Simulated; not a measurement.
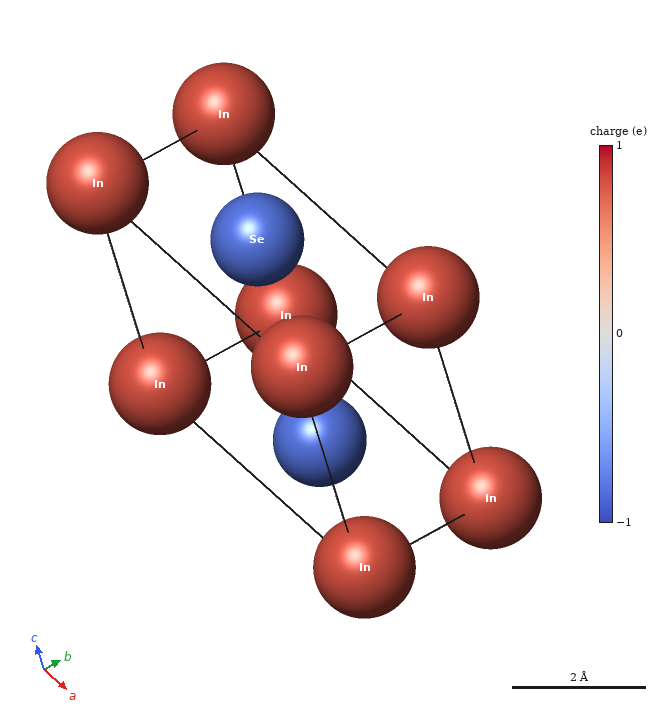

Spheres-only drawing of the structure, looking slightly off an axis. The lines enclose the cell (the run's own, in a reduced setting); boundary atoms appear with their images. The atoms of this InSe cell are coloured by their Bader charge.

The calculation used an electronic-structure code, DFT, PAW plane waves, PBE, spin-orbit, with wavefunction cutoff 420 eV, k-points about 0.36 Å⁻¹ apart, Fermi-Dirac smearing of 0.011 eV, no moments seeded, so the run stays non-magnetic, spinor wavefunctions.

> Which way does the charge move?

Most positive: In; most negative: Se. Charges: about In +0.8 e; Se -0.8 e.

Where the cell comes from: a generated cell, made by putting these elements into a known structure type (the compound may or may not exist in this form), with the atoms shaken. No relaxation was applied. The program was used for an electronic-structure calculation on it.

The run behind this (2 atoms in its input) took 26 s of wall time on 2 threads of Arm Neoverse V1, with a peak memory of 0.64 GiB. The host was shared, so the time is rough. The program was a development build.
